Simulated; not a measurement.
System: KF, space group P6_3/mmc, 4 atoms in the cell, relaxed with r2SCAN; a = 4.485 Å, c = 5.272 Å (hexagonal axes). Starting point: PBE, built-in PAW set, no spin polarisation, no spin-orbit coupling, 6×6×4 k mesh, 420 eV cutoff, fixed occupations. Many-body step: G0W0 with empty bands 149, screening cutoff 80 eV and frequency treatment contour deformation.

In PBE the smallest gap over these k points is 5.38 eV, with direct gaps of 5.38 eV at Γ, 7.30 eV at K and 7.34 eV at A.

What does G0W0 give?

Answer. Over the k points that were corrected, the smallest gap goes from 5.38 eV in PBE (direct at Γ) to 8.69 eV in G0W0 (direct at Γ), a change of +3.31 eV (+62 %). Counted from the valence top, the lowest empty level moves by +3.31 eV at Γ, +3.55 eV at K and +3.46 eV at A; over the 21 points that were corrected the shifts run from +3.31 to +3.70 eV: a spread of 0.39 eV on a mean of 3.51 eV, so one scissor shift describes this level only roughly. The quasiparticle weight (renormalisation factor) lies between 0.79 and 0.91 for the top filled and first empty levels.

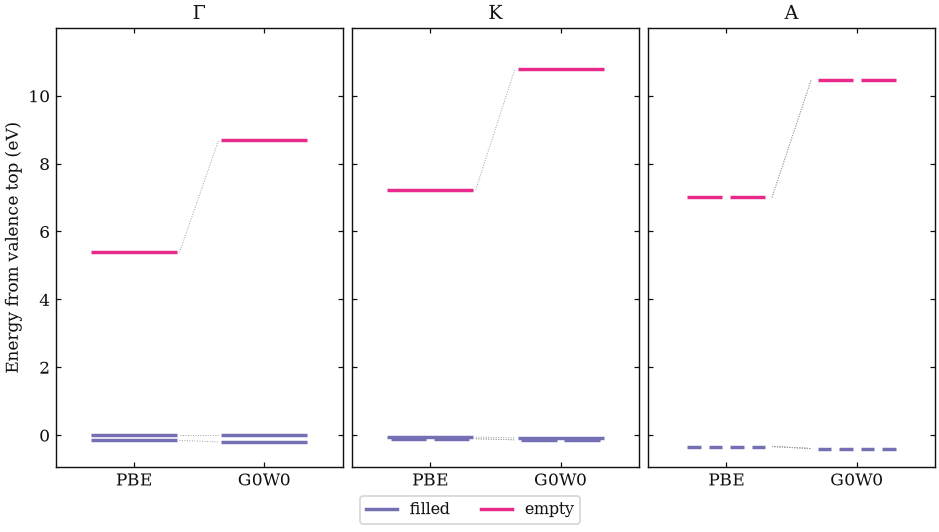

Levels at Γ, K and A in PBE and in G0W0, each set counted from its own valence top. Degenerate partners of corrected states are drawn at the same energy.

```csv
k point,PBE direct gap (eV),G0W0 direct gap (eV)
Γ,5.38,8.69
K,7.30,10.87
A,7.34,10.86
```

The usual form of KF is rocksalt. Bands, cutoffs and mesh are finite, so these values aren't at the basis limit.

The run behind this (4 atoms in its input) took 2.1 min (wall time) on 2 threads of Arm Neoverse V1, with a peak memory of 0.49 GiB. The command was `dft run input.yaml --threads 2 --pin off --max-ram 3686MiB --backend cpu --events-out ev --progress --plain --runs-dir out`. The host was shared, and the program was a development build.
